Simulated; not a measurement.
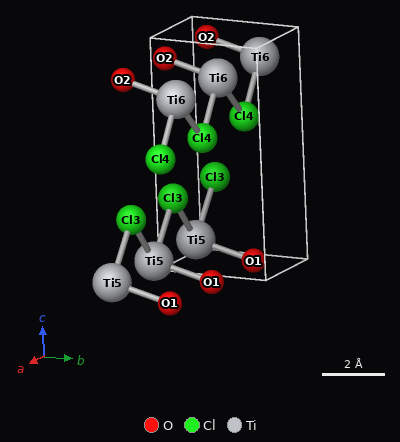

Fig. 1: The input geometry (ball-and-stick view of the cell of the calculation, set on other vectors, repeated 3 × 1 × 1, seen slightly off an axis; atoms are numbered from 1 in the order of the input).

## TiClO: density-of-states calculation

- system: TiClO (P1, 6 atoms in the cell)
- method: DFT with r2SCAN, PAW plane waves, Ueff = 2.13 eV on Ti d, spin-polarised

The structure is a deliberately distorted cell. Figures and captions count atoms from 1; the log counts them from 0 in places.

### What the program printed
```
band count auto-derived: 33 (N_el = 50.0; filled up to band 25; 31 by the electrons, moments and atoms)
Engine: dft, x86_64-unknown-linux-gnu
Pseudopotentials: kind: paw
Pseudopotential: O, paw, valence charge 6, recommended cutoff 500 eV (meta_gga), O.paw
Pseudopotential: Cl, paw, valence charge 7, recommended cutoff 500 eV (meta_gga), Cl.paw
Pseudopotential: Ti, paw, valence charge 12, recommended cutoff 500 eV (meta_gga), Ti.paw
Functional definition: r2SCAN
  parameter k0 = 0.174
  parameter k1 = 0.065
  parameter a1 = 4.9479
  exchange = r2scan_x(k0 = k0, k1 = k1, a1 = a1)
  correlation = r2scan_c
Crystal: 6 atoms, lattice volume = 101.109 Å³
Basis set: ecut = 500 eV, 2553 PW (Γ), exchange–correlation on 120×100×240 points (64 copies of the dense FFT grid, shifted against one another)
Bands: 33, of which v1, the nominal top of the filled ones, is band 25 counted from 1 (24 counted from 0)
Symmetry: 1 space group operations
Space group: P1 (ITA 1), of the structure as read, at distance tolerance 4.7e-5 Å
k-points: 38 of 75 (time reversal used)
Non-local potential: O, projectors of the file, l = 0: 2, l = 1: 2, l = 2: 1
Non-local potential: Cl, projectors of the file, l = 0: 2, l = 1: 2, l = 2: 2
Non-local potential: Ti, projectors of the file, l = 0: 3, l = 1: 2, l = 2: 3, l = 3: 1
PAW form: soft (Blöchl's): semilocal exchange-correlation on the pseudo side does not see the compensation charge
PAW frozen core: O, regenerated for the run's functional (the file was generated under x = pbe(κ = 0.804, μ = 0.2195149727645171), c = pbe(β = 0.06672455060314922))
PAW frozen core: Cl, regenerated for the run's functional (the file was generated under x = pbe(κ = 0.804, μ = 0.2195149727645171), c = pbe(β = 0.06672455060314922))
PAW frozen core: Ti, regenerated for the run's functional (the file was generated under x = pbe(κ = 0.804, μ = 0.2195149727645171), c = pbe(β = 0.06672455060314922))
PAW one-centre angular grid: O, 302 points (default); XC on 160 Gauss nodes
PAW one-centre angular grid: Cl, 302 points (default); XC on 160 Gauss nodes
PAW one-centre angular grid: Ti, 590 points (default); XC on 160 Gauss nodes
Initial density: read from a saved state, or passed on in memory by an earlier SCF of this step, an earlier step, the calling program or the single point that the run made first
Initial wavefunctions: pseudopotential atomic-orbital guess
Functional: x = r2scan, c = r2scan; τ floored in thin density (d = 2e-4 eV/Å³)
iter 1 solved again at ethr=4.82e-6 eV; its pass at ethr=3.10e-3 eV (dr2=2.41e-3 eV) is discarded
SCF iter   1: F=—  HF=-8318.957883 eV  |F-HF|=—  |Δ(HF+E_count)|=         —  Δρ=4.94e-3 (↑4.94e-3 ↓1.51e-3)  dr2=2.26e-3  dr2_τ=4.73e-3  dr2_m=6.67e-3  M=2.000 μB ∫|m|=2.158 μB  β_m=0.30  ethr=4.82e-6  ⟨swp⟩=3.2  Hψ=15740  notcnv=0
preconditioner: auto → Resta (q_TF=auto, 2.426 Å⁻¹)  ε∞=5.1  [insulator: Δε(μ)=1.413 eV  Ē_g=10.629 eV  σ=0.014 eV  W_gap=1.00  n_scr=24 (ndim 8)  ℏωp=21.5 eV  f_vac=0.098  D(μ)=0.00/eV (n_scr^D=0)  ε∞_Penn≈5.1]
spin=Collinear: Resta preconditioning applied to the charge; magnetization (m = ρ↑ − ρ↓) channel mixes plain (no charge-response kernel on spin).
SCF iter   2: F=—  HF=-8319.083577 eV  |F-HF|=—  |Δ(HF+E_count)|=   1.26e-1  S|Δr|=    0.00e0  Δρ=3.57e-3 (↑3.57e-3 ↓1.10e-3)  dr2=1.00e-3  dr2_τ=2.15e-3  dr2_m=3.49e-3  M=2.000 μB ∫|m|=2.155 μB  β_m=0.65  ethr=4.52e-6  ⟨swp⟩=2.5  Hψ=5778  notcnv=0
SCF iter   3: F=—  HF=-8319.154499 eV  |F-HF|=—  |Δ(HF+E_count)|=   7.09e-2  S|Δr|=    0.00e0  Δρ=3.93e-4 (↑3.93e-4 ↓2.56e-4)  dr2=3.33e-4  dr2_τ=2.62e-5  dr2_m=2.16e-5  M=2.000 μB ∫|m|=2.153 μB  β_m=0.57  ethr=2.00e-6  ⟨swp⟩=2.5  Hψ=5076  notcnv=0
SCF iter   4: F=—  HF=-8319.154992 eV  |F-HF|=—  |Δ(HF+E_count)|=   4.94e-4  S|Δr|=    0.00e0  Δρ=1.58e-4 (↑1.58e-4 ↓6.43e-5)  dr2=5.57e-5  dr2_τ=2.11e-6  dr2_m=7.28e-6  M=2.000 μB ∫|m|=2.153 μB  β_m=0.55  ethr=6.66e-7  ⟨swp⟩=2.0  Hψ=4184  notcnv=0
SCF iter   5: F=—  HF=-8319.155057 eV  |F-HF|=—  |Δ(HF+E_count)|=   6.40e-5  S|Δr|=    0.00e0  Δρ=1.18e-4 (↑1.18e-4 ↓5.06e-5)  dr2=3.17e-5  dr2_τ=6.97e-7  dr2_m=3.83e-6  M=2.000 μB ∫|m|=2.153 μB  β_m=0.78  ethr=1.11e-7  ⟨swp⟩=2.3  Hψ=3374  notcnv=0
SCF iter   6: F=—  HF=-8319.155094 eV  |F-HF|=—  |Δ(HF+E_count)|=   3.70e-5  S|Δr|=    0.00e0  Δρ=3.85e-5 (↑3.85e-5 ↓1.71e-5)  dr2=3.91e-6  dr2_τ=6.63e-8  dr2_m=3.70e-7  M=2.000 μB ∫|m|=2.153 μB  β_m=0.89  ethr=6.35e-8  ⟨swp⟩=2.0  Hψ=3579  notcnv=0
SCF iter   7: F=—  HF=-8319.155097 eV  |F-HF|=—  |Δ(HF+E_count)|=   3.81e-6  S|Δr|=    0.00e0  Δρ=1.90e-5 (↑1.90e-5 ↓6.35e-6)  dr2=3.76e-7  dr2_τ=1.09e-8  dr2_m=7.59e-8  M=2.000 μB ∫|m|=2.153 μB  β_m=0.94  ethr=7.83e-9  ⟨swp⟩=2.0  Hψ=3832  notcnv=0
SCF iter   8: F=—  HF=-8319.155098 eV  |F-HF|=—  |Δ(HF+E_count)|=   6.16e-7  S|Δr|=    0.00e0  Δρ=1.79e-5 (↑1.79e-5 ↓6.23e-6)  dr2=3.17e-7  dr2_τ=9.26e-9  dr2_m=7.99e-8  M=2.000 μB ∫|m|=2.153 μB  β_m=0.97  ethr=2.00e-10  ⟨swp⟩=10.0  Hψ=17330  notcnv=0
SCF iter   9: F=—  HF=-8319.155099 eV  |F-HF|=—  |Δ(HF+E_count)|=   7.25e-7  S|Δr|=    0.00e0  Δρ=1.74e-5 (↑1.74e-5 ↓8.39e-6)  dr2=4.74e-7  dr2_τ=1.11e-8  dr2_m=6.50e-8  M=2.000 μB ∫|m|=2.153 μB  β_m=0.99  ethr=6.34e-10  ⟨swp⟩=2.0  Hψ=4331  notcnv=0
SCF iter  10: F=—  HF=-8319.155100 eV  |F-HF|=—  |Δ(HF+E_count)|=   1.20e-6  S|Δr|=    0.00e0  Δρ=1.14e-5 (↑1.14e-5 ↓6.98e-6)  dr2=1.96e-7  dr2_τ=6.36e-9  dr2_m=1.97e-8  M=2.000 μB ∫|m|=2.153 μB  β_m=0.79  ethr=6.34e-10  ⟨swp⟩=2.0  Hψ=4411  notcnv=0
SCF iter  11: F=-8319.155101 eV  HF=-8319.155101 eV  |F-HF|=1.07e-8  |Δ(HF+E_count)|=   8.11e-7  S|Δr|=    0.00e0  Δρ=3.93e-6 (↑3.93e-6 ↓2.09e-6)  dr2=2.34e-8  dr2_τ=6.37e-10  dr2_m=3.38e-9  M=2.000 μB ∫|m|=2.153 μB  ethr=2.00e-10  ⟨swp⟩=9.9  Hψ=17432  notcnv=0
SCF 1 converged in 11 iterations: F = -8319.155101 eV  dr2 = 2.34e-8
  greatest PAW one-centre occupation: 1.003 electrons in one spin orbital (limit 2), on the Ti atom at site 5 (counted from 0), in its partial waves of l = 1
```

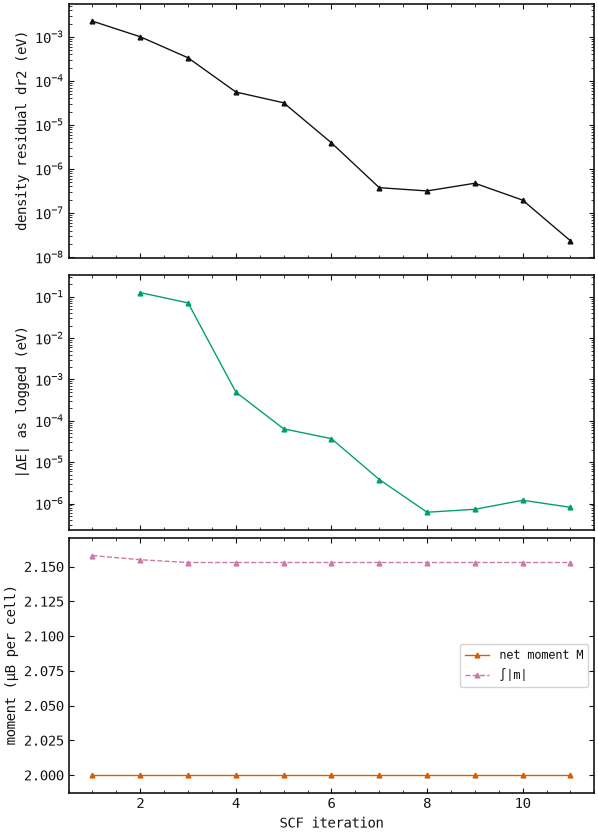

Fig. 2: Convergence of the self-consistent field: density residual dr2, size of the energy change and magnetic moment against the SCF iteration. The residual falls almost steadily, with no more than small rises. The net moment stays at 2.0 μB per cell.

```
this state was not tested for a lower state beside it, because cold or Methfessel-Paxton smearing, or corrected tetrahedra, fill the levels in a way that the test cannot read (fill_not_monotonic; see scf.lower_state_search)
SCF converged after 11 iterations
Magnetization: 2.0000 μB (26.0000 up, 24.0000 down)
Absolute magnetization: 2.1367 μB (∫|ρ↑−ρ↓|, with the PAW one-centre terms)
Spin contamination: 0.0091 ħ² per cell (⟨S²⟩ above its minimum at these occupations)
Per-site moments (μB) at R_I (Å): [(-0.018340261952299104, 0.7823214265033913), (-0.01486795308975679, 0.7972106601843328), (0.002264387093147514, 0.9921361002955741), (0.0033451987229209915, 0.9184301823750707), (0.6815220419989546, 0.7823214265033913), (0.6856559650003687, 0.7972106601843328)]
Free energy (F): -8319.155101 eV
Harris-Foulkes:  -8319.155101 eV  (|F-HF|=1.07e-8)
Internal energy: -8319.155101 eV  (E = F + TS)
E sigma→0 (E₀):  -8319.155101 eV
Fermi energy:    7.682007 eV
Step filling:    the computed levels leave a gap of 1.4123 eV = 100.2 smearing widths at the electron count; against every level under it full and every level over it empty, smearing changes F+E_penalty+E_count by +0.00e0 meV and its σ→0 estimate by +0.00e0 meV
--- Per-component energies (eV) ---
  E_band       = -558.289372
  E_kinetic    = 1224.039401
  E_local      = -5254.704821  (includes V_loc(G=0)·N_el)
  E_nonlocal   = 166.783831
  E_hartree    = 2216.750680
  E_xc         = -543.881831
  E_vxc        = -749.839419  (∫ρ·V_xc dr)
  E_hubbard    = 3.671056  (on-site DFT+U / exact-exchange correction)
  E_vhub       = -0.007323  (the Hubbard potential's part of the band-sum identity)
  E_paw        = -3766.947270  (= ΣΔE_a)
  E_vpaw       = -423.861766  (= ΣTr[D̂ρ^β])
  E_aug_tail   = 0.002346  (compensation charges beyond the density's cutoff)
  E_vtau       = 45.794464  (kinetic-family band-sum trace: ∫τ·v_τ [+ j·A + Jᵃ·Aᵃ] dr)
  E_ewald      = -2364.024882
  E_core_change = -0.843610  (= ΣΔE_core)
  E_smearing   = -0.000000  (= −TS)
  E_closure    = -0.000000  (closes the sum)
  Σ components = -8319.155101   (vs F -8319.155101, Δ=0.00e0)
--- Forces (eV/Å), atoms counted from 1 ---
  atom   1  O     -2.10449575    -0.28658979    -0.41289749
  atom   2  O      1.22644853     0.48016186     0.15460018
  atom   3  Cl     0.15613623    -0.23854517    -0.10081437
  atom   4  Cl     0.02082989     1.63355812     1.17609141
  atom   5  Ti     0.12382276    -0.82079261    -0.47919410
  atom   6  Ti     0.57724327    -0.76772113    -0.33813607
  max |Σ_I F_I| component: 3.50e-4 eV/Å
--- Stress (GPa, compression-positive) ---
        3.030254      -1.207554       2.319379
       -1.207627       9.633644       8.653869
        2.319380       8.653840       6.948652
  P = ⅓ Tr σ = 6.5375 GPa (65.375 kbar)
--- Band table (eV; the first three rows and the last of 76) ---
  k-point 0 ↑: bands = ["-53.1476", "-52.9955", "-28.5513", "-28.4246", "-28.3478", "-28.3094", "-28.1974", "-28.1653", "-13.6104", "-12.7217", "-9.3379", "-9.1023", "0.3605", "0.8659", "1.0999", "1.6423", "2.4744", "3.1029", "3.2152", "3.4475", "3.6669", "3.8723", "3.9905", "4.2443", "6.3873", "6.5709", "8.3802", "9.1526", "9.5143", "9.6480", "10.2049", "10.6438", "11.0547"]
  k-point 1 ↑: bands = ["-53.1476", "-52.9955", "-28.5513", "-28.4245", "-28.3478", "-28.3093", "-28.1974", "-28.1653", "-13.6101", "-12.7217", "-9.3722", "-9.0614", "0.2309", "0.8601", "1.2477", "1.6407", "2.5752", "3.0946", "3.3126", "3.4330", "3.6133", "3.8093", "3.9327", "4.1621", "6.4059", "6.5834", "8.3853", "9.1600", "9.4858", "9.6634", "10.2876", "10.5222", "11.0576"]
  k-point 2 ↑: bands = ["-53.1476", "-52.9955", "-28.5513", "-28.4245", "-28.3478", "-28.3093", "-28.1974", "-28.1653", "-13.6102", "-12.7217", "-9.3640", "-9.0709", "0.2430", "0.8724", "1.2913", "1.5579", "2.6567", "2.9440", "3.2431", "3.5065", "3.6644", "3.7854", "4.0417", "4.1168", "6.4072", "6.5780", "8.3797", "9.1616", "9.4738", "9.6800", "10.2419", "10.6682", "11.0700"]
  k-point 37 ↓: bands = ["-52.0865", "-51.9477", "-28.2180", "-28.0733", "-27.0578", "-26.9829", "-26.8165", "-26.6901", "-12.6739", "-12.5518", "-8.8407", "-8.7492", "0.1925", "0.2235", "1.8647", "1.9583", "2.1407", "2.1602", "2.5756", "2.6798", "3.0863", "3.2391", "3.7219", "3.7938", "9.2930", "9.5283", "10.1552", "10.3503", "10.7763", "11.2112", "11.3726", "11.4992", "11.9433"]
Occupation matrices written to [file]
--- Löwdin populations: 6 sites ---
  site symbol       q [e]    m [muB]
     0      O      6.8008    -0.0252
     1      O      6.7982    -0.0207
     2     Cl      7.3584    -0.0009
     3     Cl      7.3251     0.0021
     4     Ti     10.7472     1.0171
     5     Ti     10.7721     1.0074
  spilling = 0.003965 (of n_electrons = 50.000000)
--- Bader charges: 6 sites ---
  site symbol  charge [e]  shift [e]    m [muB]
     0      O     -1.3327     0.0009     0.0297
     1      O     -1.3292     0.0011     0.0321
     2     Cl     -0.6734     0.0003     0.0445
     3     Cl     -0.6536     0.0001     0.0496
     4     Ti      1.9959     0.0009     0.9283
     5     Ti      1.9930     0.0010     0.9158
  estimated error of the sums over rays = 4.5e-4 e
```

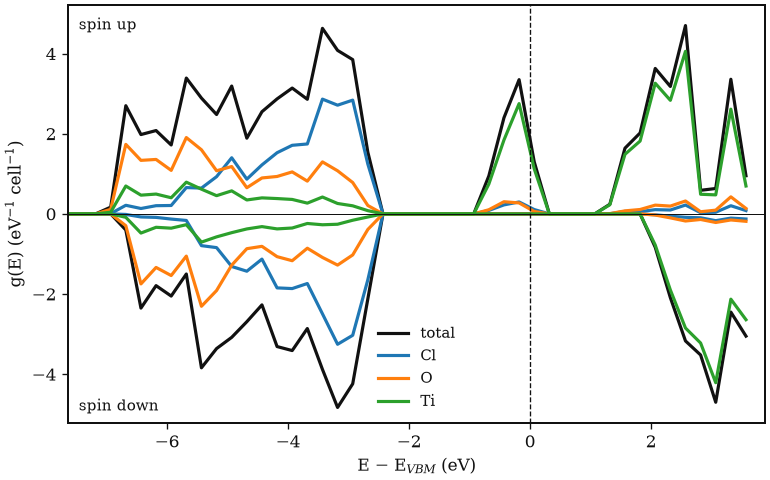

Fig. 3: Density of states (projected on Löwdin-orthogonalised atomic shells), with energies from the valence-band top. There is a gap of 1.41 eV on the k-point mesh.

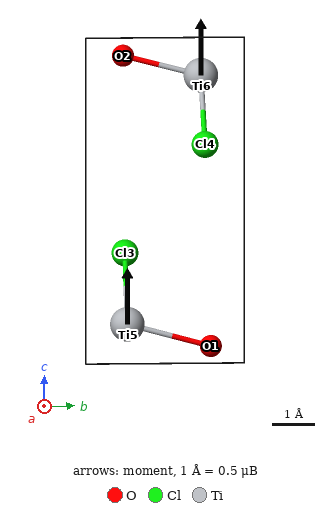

Fig. 4: Magnetic moments of the sites as black arrows (ball-and-stick view of the cell of the calculation, set on other vectors, along the a axis; atoms are numbered from 1 in the order of the input); small moments hardly show. The run is collinear, so the axis drawn is arbitrary. Site moments: Ti6 (0.69 μB); Ti5 (0.68 μB). They are counted near the atoms and needn't add up to the moment of the cell.

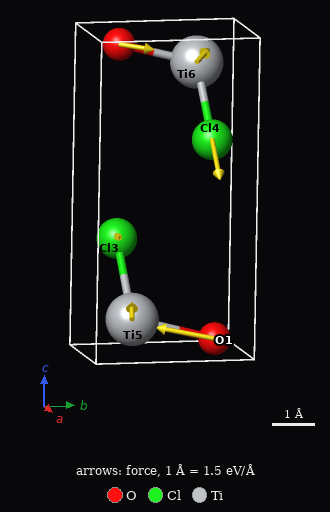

Fig. 5: Forces on the atoms as yellow arrows (ball-and-stick view of the cell of the calculation, set on other vectors, seen slightly off an axis; atoms are numbered from 1 in the order of the input). The largest act on O1 (2.16 eV/Å); Cl4 (2.01 eV/Å); O2 (1.33 eV/Å); Ti6 (1.02 eV/Å), among others. The geometry is not a stationary point of this energy.

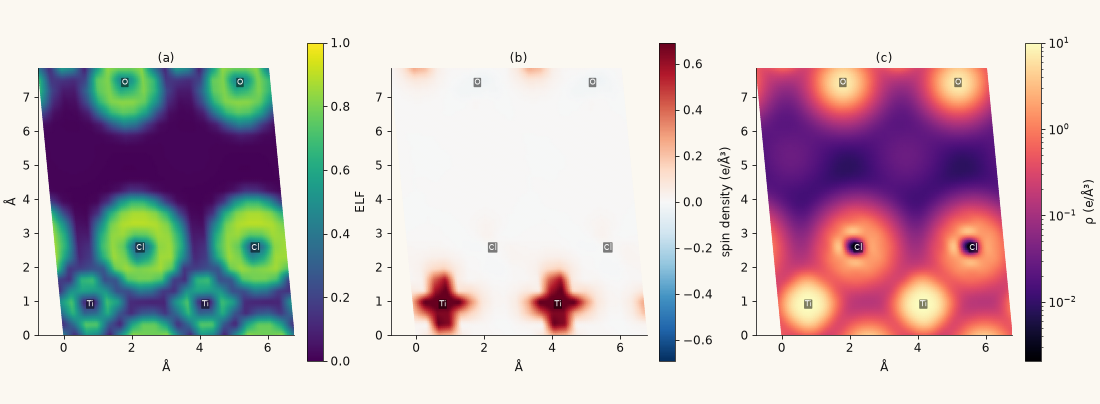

Fig. 6: (a) electron localisation function; (b) spin density; (c) valence pseudo-density on the plane of lattice vectors 2 and 3 of the input at fractional height 0.753 along vector 1, 2 × 1 cells, interpolated from points about 0.3 Å apart. The plane passes within 0.2 Å of O, Cl and Ti sites. The density dies away to nearly zero in parts of this plane. The fields are smooth PAW fields, not the true ones close to the nuclei.

This output came from the following input.

### Input file
```yaml
crystal:
  lattice:
    - [3.810202, 0.074163, -0.020239]
    - [0.065838, 3.38249, -0.159511]
    - [-0.043006, -0.381811, 7.866394]
  atoms:
    - { symbol: O, position: [0.789528, 0.740652, 0.947434] }
    - { symbol: O, position: [0.234652, 0.251391, 0.054168] }
    - { symbol: Cl, position: [0.247146, 0.22439, 0.659422] }
    - { symbol: Cl, position: [0.752928, 0.736107, 0.32863] }
    - { symbol: Ti, position: [0.262436, 0.769002, 0.878678] }
    - { symbol: Ti, position: [0.726838, 0.25485, 0.116035] }
kpoints:
  mp_grid: { grid: [5, 5, 3], shift: [0.5, 0.5, 0.0] }
magnetization:
  spin_polarized: true
scf:
  occupations: { method: cold, width: 0.0141 }
  lower_state_search: "off"
  max_iter: 200
hamiltonian:
  pseudopotentials: { kind: paw }
  xc: r2scan
  hubbard: { projectors: atomic, sites: [{ species: Ti, l: d, u_eff: 2.13 }] }
basis:
  ecutwfc: 500
  fft_grid_basis: typed
output:
  forces: true
  stress: true
  eigenvalues: true
  bader: true
  populations: true
  elf: true
  write_potential: true
  volumetric_format: npy
  dos:
    e_range: [-12, 8]
    de: 0.05
    projected: { site_lists: { Cl: [Cl], O: [O], Ti: [Ti] } }
checkpoint:
  read: saved_state
```

### Results in brief

| quantity | value |
| --- | --- |
| outcome | converged |
| space group (tolerance 0.01 Å) | P1 (1) |
| electrons treated | 50 |
| free energy | −8319.1551 eV |
| Fermi energy | 7.682 eV |
| gap on the k-point mesh | 1.41 eV |
| net moment of the cell | 2.00 μB |
| integrated absolute moment | 2.14 μB |
| pressure | 6.54 GPa |
| largest force (length of the vector) | 2.164 eV/Å |
| hardware | 1 thread of an x86-64 CPU, shared host |
| wall time | 2.9 min |
| peak memory | 0.82 GiB |

The program warns: no lower state was ruled out.
